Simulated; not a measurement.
Pt (Fm-3m, No. 225): the end point of a relaxation with DFT PBE, scalar-relativistic, plane waves, PAW; the starting structure was generated, so it need not be a known form of this composition.

Space group Fm-3m (No. 225). a = 3.970 Å, b = 3.970 Å, c = 3.970 Å, α = 90.00°, β = 90.00°, γ = 90.00°
```
atom  site  symmetry       x       y       z
  Pt    4b      m-3m  0.5000  0.0000  0.0000
```

### What will a map of the projected electrostatic potential along [110] show? Computed as the sum of neutral-atom potentials (tabulated electron scattering factors, B = 0.5 Å²) projected along the beam and smoothed by 0.25 Å; brighter is more positive. The display is stretched by a gamma of 0.6; percentages refer to the linear signal.

The columns repeat on a centred rectangular net of 2.81 × 3.97 Å (plane group c2mm). All columns are alike (Pt). The shortest distance between visible columns is 2.43 Å in projection. Along the beam the structure repeats every 2.81 Å (by the cell; the image doesn't show it).

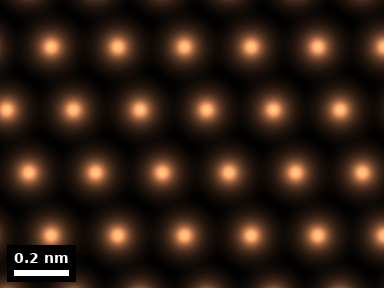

The simulated image.

### What mean inner potential do neutral atoms give for this crystal?

About 33 V (the sum of the forward scattering factors over the cell volume; bonding usually lowers the true value).

Cost: the PBE cell relaxation behind this took 40 s of wall time on one thread (processor not recorded). The program was a development build.
